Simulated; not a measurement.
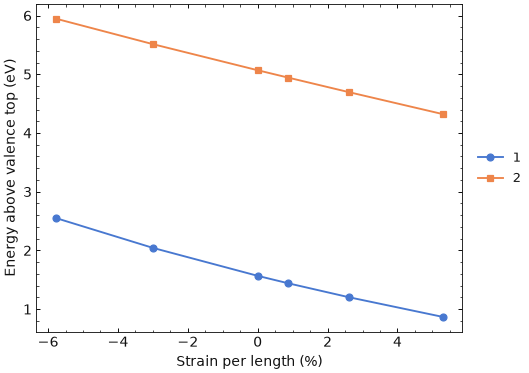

Lowest conduction level at each named k point, counted from the valence-band top at L. The names follow the standardised cell of this lattice; in reduced coordinates of the cell that was run, X is (0.5, 0, 0.5) and L is (0.5, 0.5, 0.5). The curves are numbered.

System: rocksalt ZnO, space group Fm-3m, 2 atoms in the primitive cell, relaxed with r2SCAN; unstrained, cubic a = 4.268 Å. All lengths are scaled by the strain listed; symmetry fixes the atoms. Points keep the names and reduced coordinates of the unstrained primitive cell. r2SCAN, built-in PAW set, no spin polarisation, no spin-orbit coupling, 10×10×10 k mesh, 500 eV cutoff.

Question: Which curve belongs to which k point: X and Γ?

Answer: 1 is Γ; 2 is X. Γ falls by 1.68 eV and X falls by 1.63 eV.

Question: Which of these conduction levels is lowest, and does that change?

Answer: The lowest is the one at Γ, over the whole range, so among these points the gap stays indirect.

The PAW data sets were made with another functional. LDA, GGA and most meta-GGA functionals understate gaps. The usual form of ZnO is wurtzite.

Time and hardware: 6 timed runs behind this (r2SCAN single point; inputs of 2 atoms) took 0.82 to 9.5 s of wall time each (median 1.3 s), on 2 to 4 threads (processor not recorded). The program was a development build.
